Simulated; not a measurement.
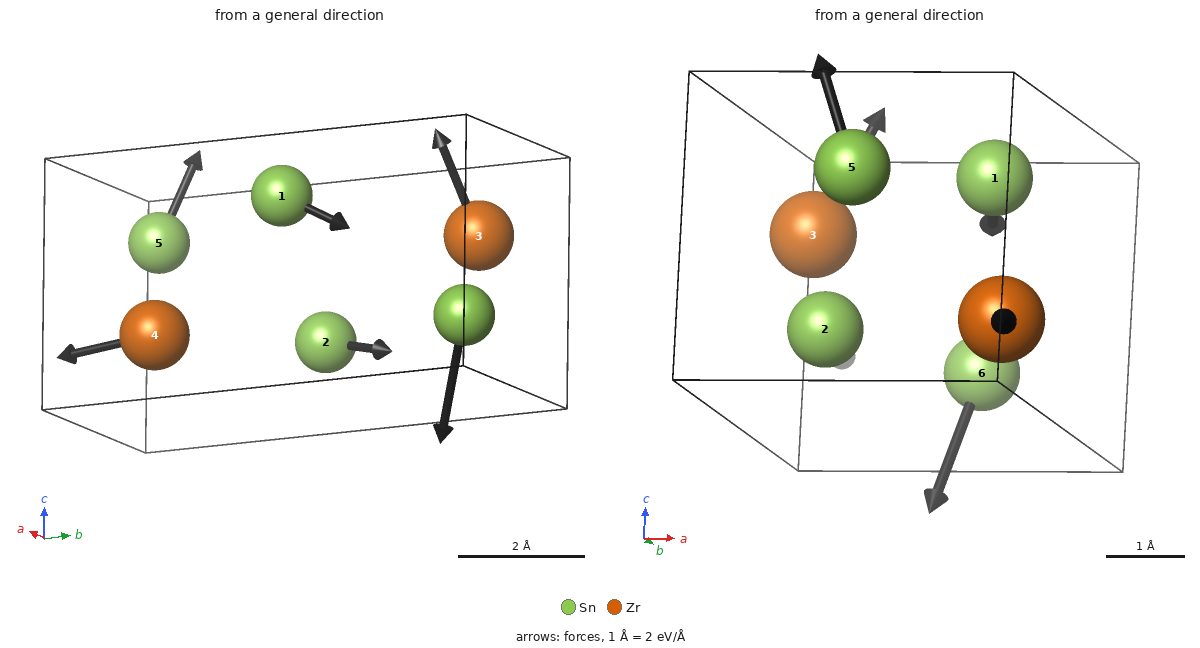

The image is a spheres-only drawing of a crystal, viewed from two general directions. The lines enclose the simulation cell; boundary atoms appear with their images. The arrows are the computed forces on the atoms.

System: ZrSn2. Calculation details: DFT, PAW plane waves, r2SCAN; plane waves up to 500 eV, k-points on a 5×3×5 grid, Fermi-Dirac smearing of 0.1 eV, no spin polarisation.

### Are the forces small enough to call this converged?

No. The atoms still feel forces of up to about 3.4 eV/Å, far above a usual threshold of 0.01 to 0.03 eV/Å.

### Where does the largest force act?

Sn6, about 3.4 eV/Å.

### How big are the forces on each element on average?

Mean magnitudes: about Zr 2.5 eV/Å, Sn 2.3 eV/Å.

The geometry is that of a generated cell, made by putting these elements into a known structure type (the compound may or may not exist in this form), with the atoms shaken, without relaxation. It was run through an electronic-structure code as a DFT input.

The run behind this (6 atoms in its input) took 35 s on one thread (processor not recorded). Launch command: `dft run input.yaml --threads 1 --pin off --max-ram 2560MiB --backend cpu --events-out ev --progress --plain --runs-dir out`. The program was a development build.
